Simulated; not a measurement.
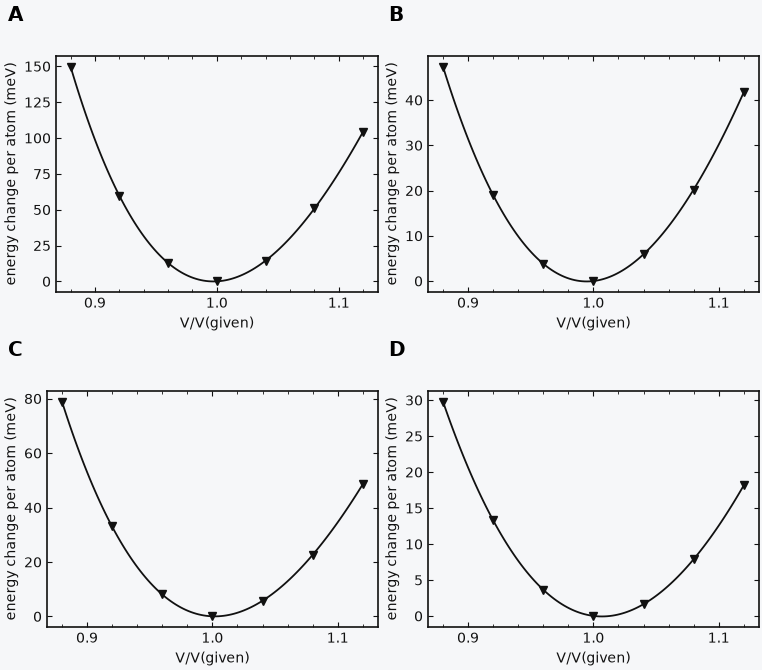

Each panel shows the energy change per atom against V/V(given) for one of these solids: Ba, Fm-3m (No. 225), 69.3 Å³/atom; Fe, P6/mmm (No. 191), 10.7 Å³/atom; La, P6/mmm (No. 191), 39.2 Å³/atom; Si, Im-3m (No. 229), 14.8 Å³/atom.

Method: plane-wave DFT, scalar-relativistic PAW made under PBE with cores redone for the functional, no dispersion; the given relaxed cell is scaled uniformly, energy at zero smearing counts from the unscaled cell, pressure at the given Fermi-Dirac smearing is positive in compression. Level: RPBE, no spin polarisation.

### Match the panels to the solids.

A is Fe (energy change per atom from 0 meV to 150 meV, V0 10.62 Å³/atom, B0 259 GPa); B is La (energy change per atom from 0.00 meV to 47.41 meV, V0 38.96 Å³/atom, B0 25.3 GPa); C is Si (energy change per atom from 0.00 meV to 78.92 meV, V0 14.83 Å³/atom, B0 91.8 GPa); D is Ba (energy change per atom from 0.00 meV to 29.80 meV, V0 69.77 Å³/atom, B0 7.49 GPa).

For Fe, limits of the calculation: held non-magnetic: a magnetic state may lie lower.

Time and hardware: 28 timed runs behind this (RPBE equation of state) took 0.39 to 6.3 s of wall time each (median 2.3 s), on 2 threads of various AMD EPYC, Arm Neoverse and Intel Xeon processors. The hosts were shared, so the times are rough. The program was a development build.
